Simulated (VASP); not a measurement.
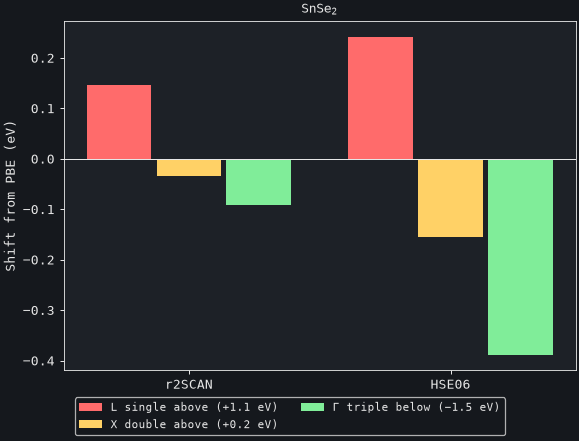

Levels near the Fermi level of fluorite-type SnSe₂, space group Fm-3m (No. 225), 3 atoms in the primitive cell (cubic a = 6.814 Å), a metal, by three methods on one cell, as shifts from PBE. Each level is counted from the Fermi level of its run and named by k point, degeneracy (spin aside) and side; the legend gives its PBE energy.

Which method departs most from PBE, and how?

HSE06: it moves L single above by +0.24 eV, X double above by −0.16 eV and Γ triple below by −0.39 eV. Exact exchange pushes filled levels down from the Fermi level and so widens the occupied bands. At these levels the other method stays within 0.15 eV of PBE.

| method | L single above (eV) | X double above (eV) | Γ triple below (eV) |
| --- | --- | --- | --- |
| PBE | 1.08 | 0.17 | −1.48 |
| r2SCAN | 1.23 | 0.14 | −1.57 |
| HSE06 | 1.32 | 0.01 | −1.86 |

Settings. PBE: VASP PAW PBE potentials, release 64 (Sn_d, Se), 6×6×6 k mesh, 520 eV cutoff, Fermi-Dirac smearing of 0.02 eV (VASP 6.6.1). r2SCAN: VASP PAW PBE potentials, release 64 (Sn_d, Se), 6×6×6 k mesh, 520 eV cutoff, Fermi-Dirac smearing of 0.02 eV (VASP). HSE06: VASP PAW PBE potentials, release 64 (Sn_d, Se), 4×4×4 k mesh, 520 eV cutoff, Fermi-Dirac smearing of 0.02 eV (VASP). No run carries moments or holds spin-orbit coupling.

Spin-orbit coupling is left out, which matters for Sn and Se. r2SCAN and HSE06: the PAW data sets were made with another functional. The usual form of SnSe2 is the layered CdI2 type. HSE06: the k mesh is coarse, so the values aren't converged, least of all with exact exchange. The meshes or smearings differ, which moves the Fermi levels.

Wall times with 3 atoms in the input: PBE single point, 16 s; r2SCAN single point, 62 s; HSE06 single point, 18 min. They ran on one MPI rank of Intel Xeon Platinum 8559C (Emerald Rapids). Launch command: `mpirun -np 1 vasp_std > vasp.out`. The times give a sense of scale, and aren't a controlled comparison. The hosts were shared with other jobs.
